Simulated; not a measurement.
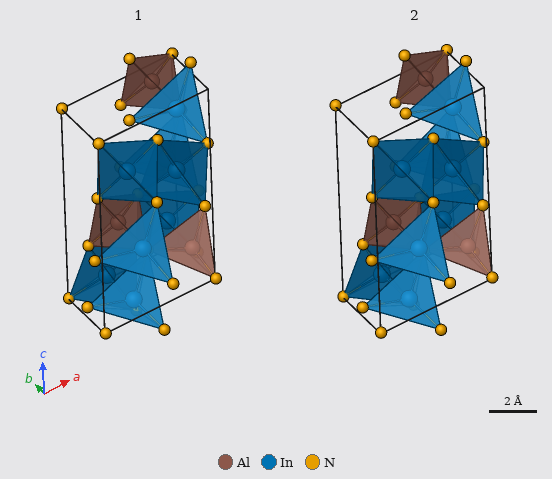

Two geometries of crystalline Al$_{3}$In$_{8}$N$_{12}$ (a generated structure, set up in P1) (coarse preliminary run), drawn at one scale. One is the start of a relaxation, the other its converged end. The picture is a polyhedral view of the cell of the calculation (origin shifted), seen slightly off an axis.

Level of theory: DFT PBE, scalar-relativistic, plane waves, PAW. (plane-wave cutoff 420 eV; k-point mesh 3 × 2 × 2; occupations gaussian; smearing width 0.1 eV; mesh shifted by (0, 0.5, 0.5); no spin polarisation; cell and atoms relaxed; force threshold 0.04 eV/Å; at most 50 steps)

> Which one is relaxed?

Structure 2 is the relaxed one. Case: 1 of 4 Al atoms taken out at random. The atom that moves furthest relative to the cell is an N atom (0.39 Å roughly along [1 −1 −1]). Largest moves by element: N 0.39 Å, Al 0.08 Å, In 0.07 Å. Cell: a 5.923 → 5.964 Å (+0.7 %), b = c 8.093 → 8.156 Å (+0.8 %), α 79.0° → 78.5°, β 68.5° → 68.7°, γ 68.5° → 68.7°. Volume +2.5 %. Near-neighbour distances that change, for instance: In–N 2.220 → 2.113 Å, In–N 2.209 → 2.125 Å, In–N 2.166 → 2.229 Å, In–N 2.133 → 2.196 Å. Bond angles that change, for instance: N–Al–N 111.6° → 99.7°, N–In–N 109.6° → 99.0°, Al–N–In 108.3° → 118.2°. The space group (tolerance 0.01 Å) goes from P1 (No. 1) to Cm (No. 8). After 3 accepted moves (4 points after the start) the energy has fallen by 31.7 meV per atom. Largest force component: 1.4 eV/Å at the start, 0.039 eV/Å at the end. The pressure goes from −0.03 to 0.10 GPa. At 1 point the geometry stayed and the basis and grid were re-selected for the new cell (energy shift of 1.0 meV per atom at most each time). The run took 59 s on 4 threads of Arm Neoverse V1 (shared host), peak memory 1 GiB.

Limits of the set-up: the k-point mesh may be coarse for a cell with partly filled bands.
